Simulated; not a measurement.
YbCl₂

Input

```
crystal:
  lattice:
    - [6.434387, 0.0, 0.0]
    - [0.0, 6.554073, 0.0]
    - [0.0, 0.0, 4.17386]
  atoms:
    - { symbol: Yb, position: [0.0, 0.0, 0.0] }
    - { symbol: Yb, position: [0.5, 0.5, 0.5] }
    - { symbol: Cl, position: [0.289172, 0.315292, 0.0] }
    - { symbol: Cl, position: [0.710828, 0.684708, 0.0] }
    - { symbol: Cl, position: [0.789172, 0.184708, 0.5] }
    - { symbol: Cl, position: [0.210828, 0.815292, 0.5] }
basis:
  ecutwfc: 420
kpoints:
  mp_grid: { grid: [4, 4, 6] }
  band_path:
    path:
      - [[0.0, 0.0, 0.0], [0.5, 0.0, 0.0], [0.5, 0.5, 0.0], [0.0, 0.5, 0.0], [0.0, 0.0, 0.0], [0.0, 0.0, 0.5], [0.5, 0.0, 0.5], [0.5, 0.5, 0.5], [0.0, 0.5, 0.5], [0.0, 0.0, 0.5]]
      - [[0.5, 0.0, 0.0], [0.5, 0.0, 0.5]]
      - [[0.0, 0.5, 0.0], [0.0, 0.5, 0.5]]
      - [[0.5, 0.5, 0.0], [0.5, 0.5, 0.5]]
    npoints: 4
hamiltonian:
  xc: hse06
scf:
  occupations: { method: gaussian, width: 0.02 }
output:
  forces: true
  stress: true
  eigenvalues: true
  populations: true
  dos: { projected: true, de: 0.02 }
  bader: false
  write_density: true
  write_potential: true
  elf: true
  volumetric_format: npy
```

Launched as:

```sh
dft run input.yaml --threads 4 --pin off --max-ram 8192MiB --backend cpu --events-out ev --progress --plain --runs-dir out
```

Below, planes, directions and counts refer to the conventional cell (a = 6.43 Å, b = 6.55 Å, c = 4.17 Å, α = 90.00°, β = 90.00°, γ = 90.00°).

Space group Pnnm; a structure generated by program, which may or may not match a known phase; computed without spin polarisation.

All numbers below come from DFT HSE06, scalar-relativistic, plane waves, PAW.

Core electrons are frozen (PAW), and the valence fields are smoothed inside the atomic spheres.

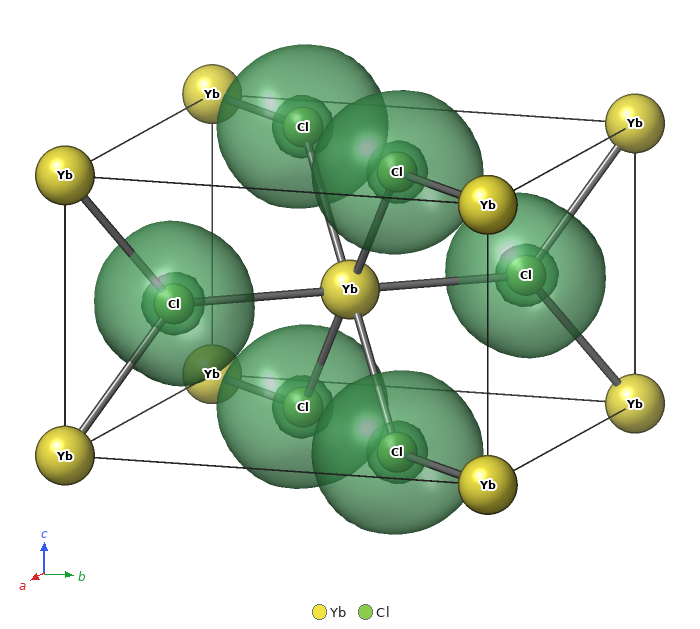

Figure 1. Isosurface of the electron localisation function at 0.75 (green), seen slightly off an axis. Core shells and regions of very low density are left out. Sticks mark near contacts.

**Describe the localisation domains.**

The ELF exceeds this value in four regions wrapped around Cl (the valence shell of each), counted in one cell of 6 atoms. Any copies at cell faces, edges or corners count once. Profiles from the grid: Yb–Cl (2.77 Å): the ELF peaks at about 0.90 in the valence shell of Cl, 0.8 Å from its nucleus, and drops to about 0.10 between the two atoms; no localised pair shows between them.

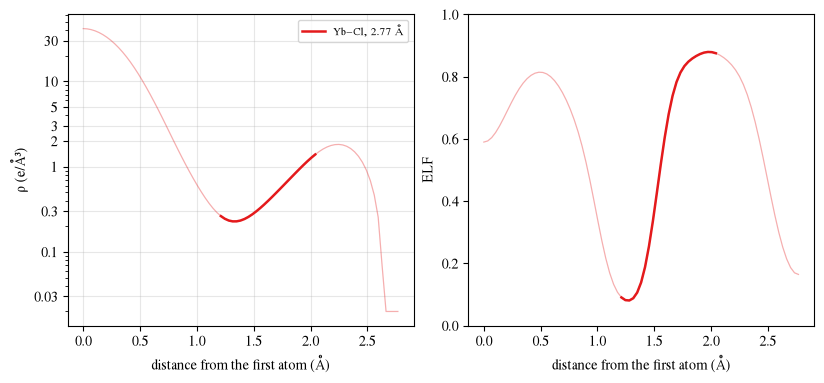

Figure 2. Valence charge density (pseudo) and ELF along straight lines between neighbouring atoms. Thin, pale parts lie inside the atomic spheres.

**What can be read from the curves?**

Yb–Cl (2.77 Å): the density is about 0.23 e/Å³ at the midpoint; the ELF peaks at about 0.90 in the valence shell of Cl, 0.8 Å from its nucleus, and drops to about 0.10 between the two atoms; no shared electron pair shows on this line.

**Does the calculation make it a metal, or give it a gap?**

It is gapped, with a Kohn–Sham gap of 3.2 eV at the computed k-points (the band edges may lie off the mesh, which would make the gap smaller).

Run time: the HSE06 single point behind this (6 atoms in its input) took 19 min of wall time on 4 threads of Arm Neoverse V1, with a peak memory of 6.4 GiB. The host was shared, and the program was a development build.
